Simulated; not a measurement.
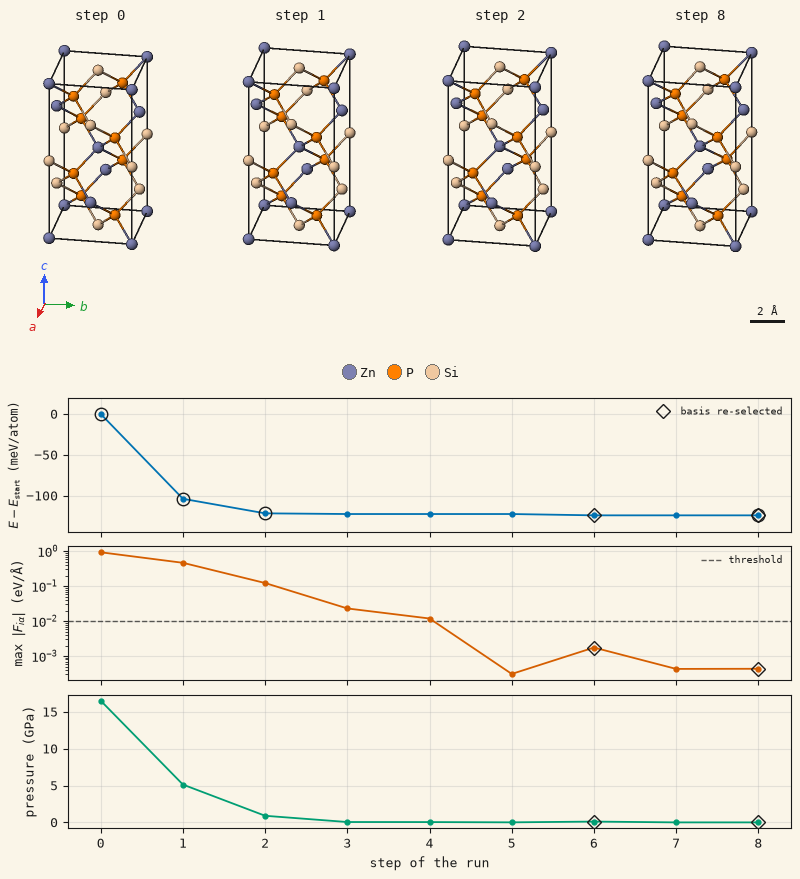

Frames of a relaxation of a crystal of ZnSiP2 (a generated structure, set up in I-42d), marked on the history of the run. A ball-and-stick model of the conventional cell (2 times the calculation's cell), seen from a free direction. Lengths and directions refer to the drawn axes.

All numbers below come from an electronic-structure code, DFT, PBEsol, plane waves, PAW.

The input:
```yaml
crystal:
  lattice:
    - [-2.5376276382, 2.5376276382, 5.0752552763]
    - [2.5376276382, -2.5376276382, 5.0752552763]
    - [2.5376276382, 2.5376276382, -5.0752552763]
  atoms:
    - { symbol: Zn, position: [0.0, 0.0, 0.0] }
    - { symbol: P, position: [0.375, 0.375, 0.5] }
    - { symbol: Zn, position: [0.75, 0.25, 0.5] }
    - { symbol: P, position: [0.125, 0.625, 0.0] }
    - { symbol: Si, position: [0.5, 0.5, 0.0] }
    - { symbol: P, position: [0.875, 0.875, 0.5] }
    - { symbol: Si, position: [0.25, 0.75, 0.5] }
    - { symbol: P, position: [0.625, 0.125, 0.0] }
kpoints:
  mp_grid: { grid: [6, 6, 6] }
hamiltonian:
  xc: pbesol
scf:
  occupations: { method: fermi_dirac, width: 0.03 }
relax:
  f_tol: 0.01
  cell: {}
  max_steps: 120
```

Run as
```bash
dft run input.yaml --threads 4 --pin off --max-ram 4608MiB --backend cpu --events-out ev --progress --plain --runs-dir out
```

**What happens along the run?**

Over 6 accepted moves (8 points after the start) the energy falls by 124 meV per atom. Largest force component: 0.93 eV/Å at the start, 0.00043 eV/Å at the end. Pressure: 16.51 GPa at the start and 0.00 GPa at the end. The SCF was repeated twice at an unchanged geometry on a basis and grid sized afresh for the cell, which shifted the energy by 1.6 meV per atom at most. The largest moves relative to the cell, 0.078 Å, are those of P2, P4, P6 and P8. P2 goes along +a. Zn and Si stay in place. The drawn cell changes as follows: a = b 5.075 → 5.353 Å (+5.5 %), c 10.151 → 10.446 Å (+2.9 %); the volume changes by +14.5 %. Near-neighbour distances that change, for instance: P2–Zn3 2.198 → 2.345 Å, P2–Si5 2.198 → 2.255 Å. Bond angles that change, for instance: Zn1–P6–Zn3 109.5° → 105.7°, P2–Zn1–P6 109.5° → 112.3°, Si5–P6–Si7 109.5° → 112.0°. The space group stays I-42d (No. 122). Cost: 19 s on 4 threads of Intel(R) Xeon(R) Platinum 8488C (Sapphire Rapids), with other jobs on the host, peak memory 0.58 GiB. Energy changes below include the shifts from bases selected anew. From step 0 to 1: P atoms move most (0.03 Å), volume +8.7 %, energy −104 meV per atom. From step 1 to 2: P atoms move most (0.03 Å), volume +4.2 %, energy −17.8 meV per atom. From step 2 to 8: volume +1.1 %, energy −2.5 meV per atom.
